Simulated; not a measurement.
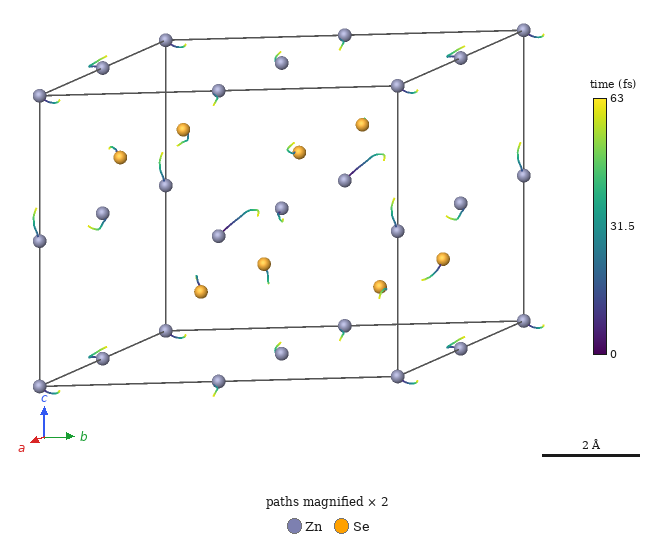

Molecular dynamics of a 16-atom cell of ZnSe (built on the NiAs type), of which 63 fs are on record. Lines trace each atom's path, coloured by time; spheres stand at the starting positions. The excursions are magnified 2 times. Seen slightly off an axis in the simulation cell.

Level of theory: DFT, PBEsol, plane waves, PAW. Run with plane-wave cutoff 420 eV; k-point mesh 3 × 3 × 2; Fermi-Dirac smearing 0.146 eV; Langevin thermostat (NVT); set temperature 1700 K; time step 3 fs.

### How do the atoms move?

Root-mean-square distances from the starting positions over the second half, with the common drift of all atoms taken out: Zn 0.27 Å, Se 0.24 Å. The run lasts only 63 fs, too short to tell vibration from diffusion. The mean temperature in the second half is 1138 K (standard deviation 126 K). That is still far from the set 1700 K: the thermostat hasn't settled it within this run. The potential energy in the second half lies on average 111 meV per atom above the first frame. The run was cut off by its time limit after 21 steps.

Cost: 7.6 min on 4 threads of Arm Neoverse N1, on a shared host, peak memory 1.5 GiB.
